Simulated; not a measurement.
Take the following structure.

```
Hf O
1.0
     5.09760    0.00000    0.00000
     0.00000    5.09760    0.00000
     0.00000    0.00000    5.09760
Hf O
4 8
Direct
  0.00000 0.00000 0.00000
  0.00000 0.50000 0.50000
  0.50000 0.00000 0.50000
  0.50000 0.50000 0.00000
  0.25000 0.25000 0.75000
  0.25000 0.75000 0.75000
  0.25000 0.75000 0.25000
  0.25000 0.25000 0.25000
  0.75000 0.25000 0.25000
  0.75000 0.75000 0.25000
  0.75000 0.75000 0.75000
  0.75000 0.25000 0.75000
```

> Give a crystallographic description of this input.

The structure is one of HfO2. Space group Fm-3m (No. 225), lattice face-centred cubic. It adopts the structure known as fluorite (CaF₂ type). The cell holds 12 atoms (4 Hf, 8 O), Z = 4. Hf is coordinated by eight O in a cubic arrangement at 2.21 Å. O is coordinated by four Hf in a tetrahedral arrangement at 2.21 Å. Some metal-metal contacts may not be counted. The bonds build a three-dimensional framework.

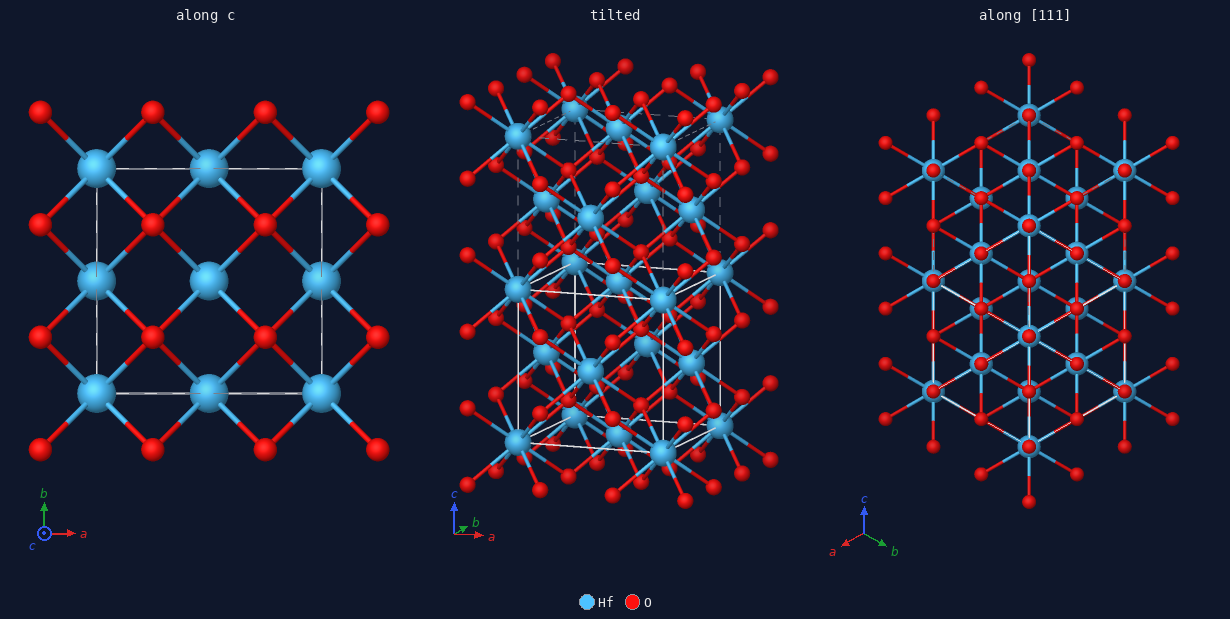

Crystal structure, ball-and-stick style, seen along the c axis, slightly off an axis and along [111]. The structure is repeated 1×1×2 times; solid lines mark one conventional unit cell. Some neighbours outside the box are added.

Its origin is a structure based on an entry of the Crystallography Open Database. Relaxation method: DFT PBE, scalar-relativistic, plane waves, PAW.

Run time: the PBE cell relaxation behind this (3 atoms in its input) took 5.8 s of wall time on one thread of Arm Neoverse V1, with a peak memory of 0.3 GiB. Command: `dft run input.yaml --threads 1 --pin off --max-ram 2048MiB --backend cpu --events-out ev --progress --plain --runs-dir out`. The host was shared, and the program was a development build.
